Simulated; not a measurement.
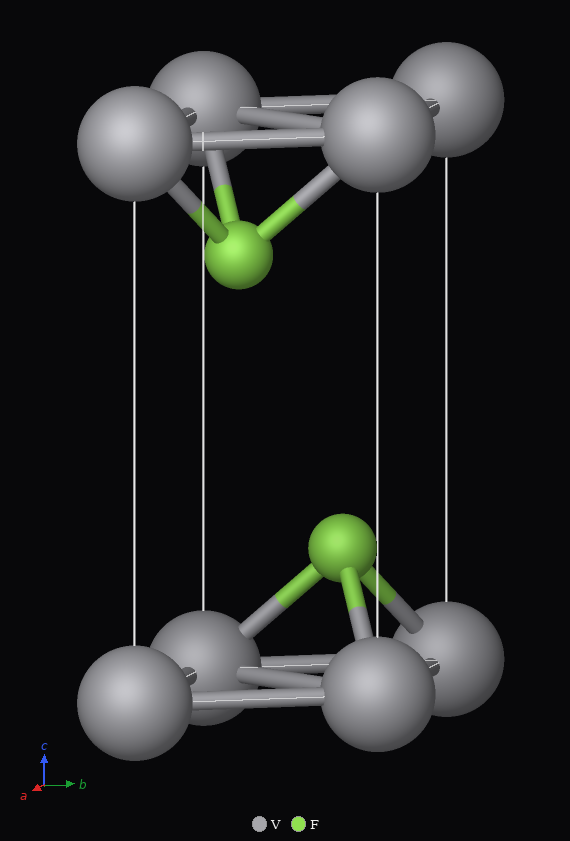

The crystal in a ball-and-stick representation, seen slightly off an axis. The frame is the conventional unit cell; atoms at its boundary are shown with their periodic copies. Cell: a = 2.68 Å, b = 2.68 Å, c = 6.05 Å, α = 90.00°, β = 90.00°, γ = 120.00°.

The starting point was a structure type filled with these elements by a generator (whether the compound takes this form wasn't checked). Earlier steps of the study may have refined or changed the cell and positions. A calculation with the program used it as input.

Question: Give a description of the structure.

Answer: The material is VF₂. The atoms follow space group P-3m1 (No. 164); the Bravais lattice is primitive hexagonal. This arrangement goes by the name cadmium iodide (CdI₂, 1T) type. Content of the cell: 1 V, 2 F (Z = 1). Every V atom has six V and six F (about 2.7 Å to V, 2.1 Å to F) as neighbours. F is coordinated by three V in a trigonal pyramidal arrangement at about 2.1 Å. The bonds build VF2 layers parallel to (001).

The calculation used DFT PBE, scalar-relativistic, plane waves, PAW, with wavefunction cutoff 420 eV, k-mesh 18×18×8, Gaussian smearing of 0.1 eV, no spin polarisation.

Question: Does it come out as a metal, or with a gap?

Answer: A metal: bands cross the Fermi level.

Question: State the Bader charges by element.

Answer: V +1.37 e; F -0.69 e.

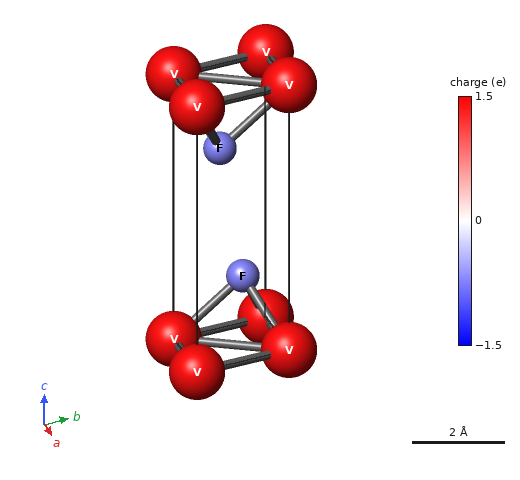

The atoms coloured by those charges. The run's cell of 3 atoms is drawn.

Question: Can this geometry be taken as optimised?

Answer: Yes. All forces vanish to within 0.01 eV/Å. The pressure is 0.0 GPa, close to zero.

Timing: the run behind this (3 atoms in its input, 2 SCF iterations) took 38 s (wall time) on one thread of Arm Neoverse V1, with a peak memory of 0.49 GiB. Launch command: `dft run input.yaml --threads 1 --pin off --max-ram 2560MiB --backend cpu --events-out ev --progress --plain --runs-dir out`. The host was shared, so the time is rough. The program was a development build.
